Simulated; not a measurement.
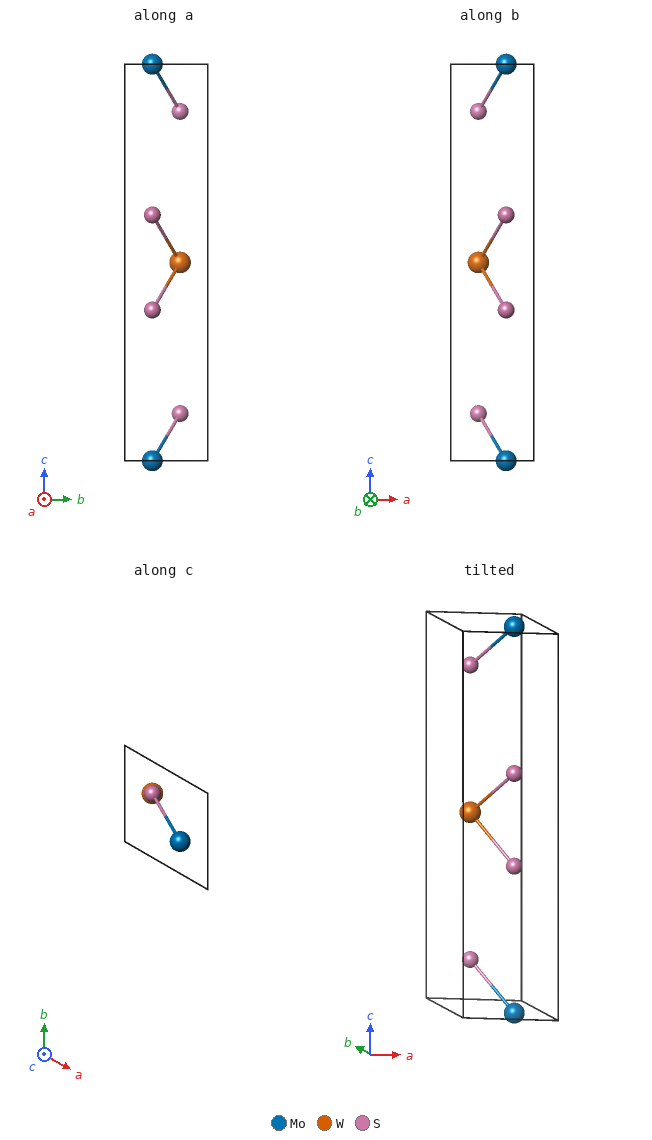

Shown here is a ball-and-stick view of the crystal, taken along the a axis, along the b axis, along the c axis and slightly off an axis. The wireframe shows the conventional unit cell.

Lattice parameters: a = 3.180 Å, b = 3.180 Å, c = 13.119 Å, α = 90.00°, β = 90.00°, γ = 120.00°. Put a along x and b in the xy plane.

**Convert the drawing into a POSCAR file, with free fractional coordinates to two decimals.**

```
Mo W S
1.0
     3.180    0.000    0.000
    -1.590    2.754    0.000
     0.000    0.000   13.119
Mo W S
1 1 4
Direct
  0.6667 0.3333 0.00
  0.3333 0.6667 0.50
  0.6667 0.3333 0.38
  0.3333 0.6667 0.12
  0.6667 0.3333 0.62
  0.3333 0.6667 0.88
```

Provenance: a structure type filled with these elements by a generator (whether the compound takes this form wasn't checked). It was relaxed at fixed volume with the program, DFT PBE, scalar-relativistic, plane waves, PAW.

The PBE fixed-volume relaxation behind this (6 atoms in its input) took 28 s (wall time) on one thread of Intel Xeon 6975P-C (Granite Rapids), with a peak memory of 0.46 GiB. The host was shared, and the program was a development build.
